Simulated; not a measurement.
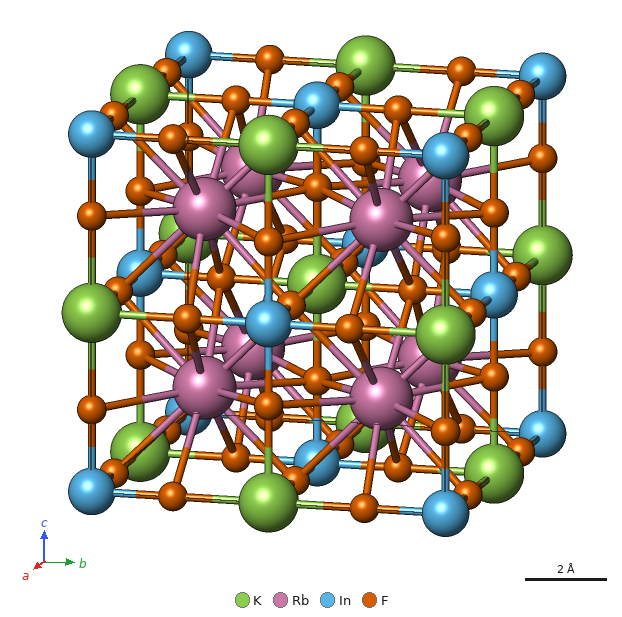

An orthographic ball-and-stick view of the structure, slightly off an axis. Atoms at the boundary of the conventional unit cell (the box) are drawn once for each face, edge or corner they touch.

Lattice: a = 9.091 Å, b = 9.091 Å, c = 9.091 Å, α = 90.00°, β = 90.00°, γ = 90.00°.

A stick is drawn for F–In up to 2.59 Å, F–K up to 3.10 Å, F–Rb up to 3.60 Å (cut-off distances).

The composition is KRb₂InF₆.

Q: To which lattice type does it belong?

A: Face-centred cubic.

Q: Name the space group.

A: Fm-3m (No. 225), with K on 4b, Rb on 8c, In on 4a and F on 24e.

Q: Describe the bonded network.

A: With all bonds counted the structure is a three-dimensional framework. Leaving out the bonds to K and Rb, what remains is separate InF6 groups.

Origin of the cell: a measured structure from the Crystallography Open Database. Earlier steps of the study may have refined or changed the cell and positions. A calculation with the program used it as input.

Time and hardware: the run behind this (10 atoms in its input) took 51 s on one thread (processor not recorded). Command: `dft run input.yaml --threads 1 --pin off --max-ram 3072MiB --backend cpu --events-out ev --progress --plain --runs-dir out`. The program was a development build.
